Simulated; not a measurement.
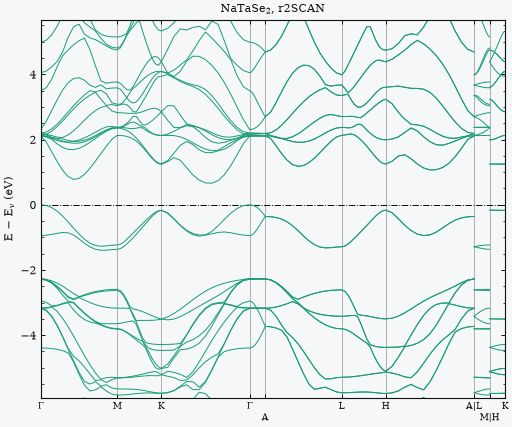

Band structure. Energies are counted from the top of the valence band.

The material is NaTaSe2, space group P6_3/mmc (No. 194), 8 atoms in the cell.

Computed with an electronic-structure code: DFT r2SCAN, scalar-relativistic, plane waves, PAW, no spin polarisation, 12×12×4 k mesh, 500 eV cutoff.

Read off the fundamental gap and say whether it is direct.

Answer. A semiconductor. The gap along this path is 0.66 eV and indirect, from the valence-band top at Γ to the conduction-band bottom between K and Γ; the smallest direct gap is 1.37 eV, between K and Γ.

How many bands meet at the valence-band top?

Answer. The top valence level at Γ is a single band, not degenerate (spin aside).

The structure is an invented one, so it need not be a known or stable phase. Spin-orbit coupling is left out, which matters for Ta.

The r2SCAN single point behind this (8 atoms in its input) took 74 s (wall time) on 4 threads of Intel Xeon Platinum 8259CL (Skylake/Cascade Lake), with a peak memory of 1.9 GiB. The host was shared, so the time is rough. The program was a development build.
